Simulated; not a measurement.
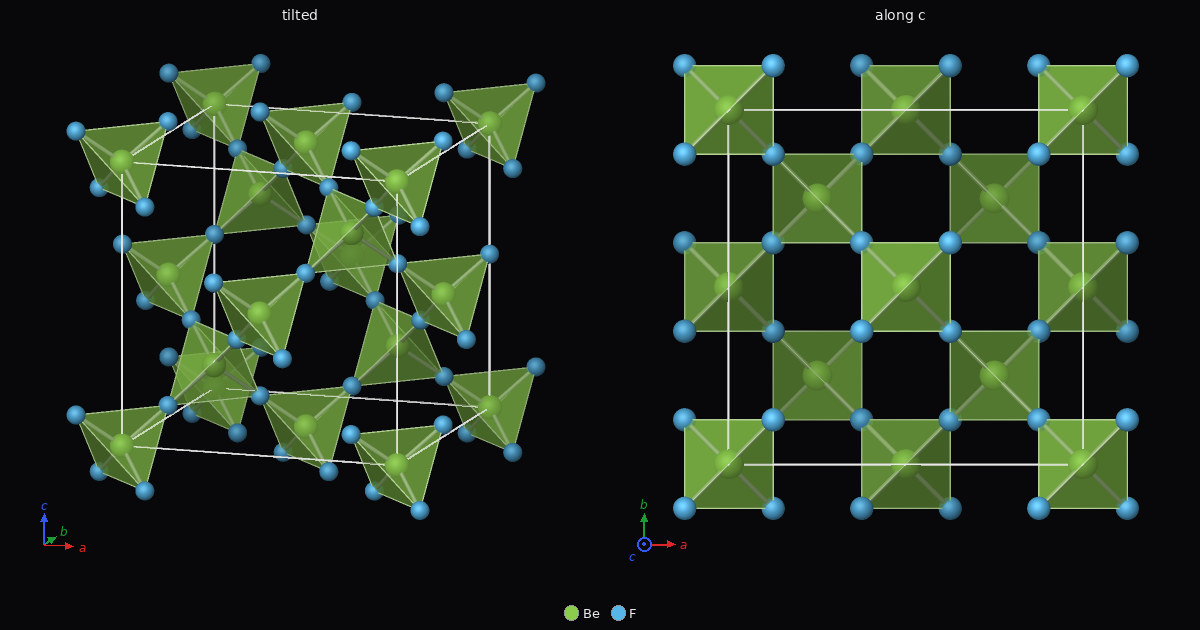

Polyhedral drawing of the structure, looking slightly off an axis and along the c axis. The conventional unit cell is outlined; an atom on or near a face, edge or corner is repeated at each equivalent position. Some neighbours outside the box are added.

BeF₂, space group Fd-3m (No. 227), a = 7.20 Å, b = 7.20 Å, c = 7.20 Å, α = 90.00°, β = 90.00°, γ = 90.00°.

Level of theory and settings: DFT r2SCAN, scalar-relativistic, plane waves, PAW, 500 eV cutoff, k-points about 0.25 Å⁻¹ apart, Gaussian smearing of 0.02 eV, no spin polarisation.

Q: Is the electronic structure metallic or gapped?

A: An insulator at this level, with a gap of 8.60 eV on the k-mesh (the true edges may lie between mesh points, so the gap can be somewhat smaller).

Source of the structure: a structure type filled with these elements by a generator (whether the compound takes this form wasn't checked). Earlier steps of the study may have refined or changed the cell and positions. It was run through an electronic-structure code as a DFT input.

Run time: the run behind this (6 atoms in its input, 2 SCF iterations) needed 7.8 s of wall time on one thread of Arm Neoverse V1, with a peak memory of 0.5 GiB. Command: `dft run input.yaml --threads 1 --pin off --max-ram 2560MiB --backend cpu --events-out ev --progress --plain --runs-dir out`. The host was shared, and the program was a development build.
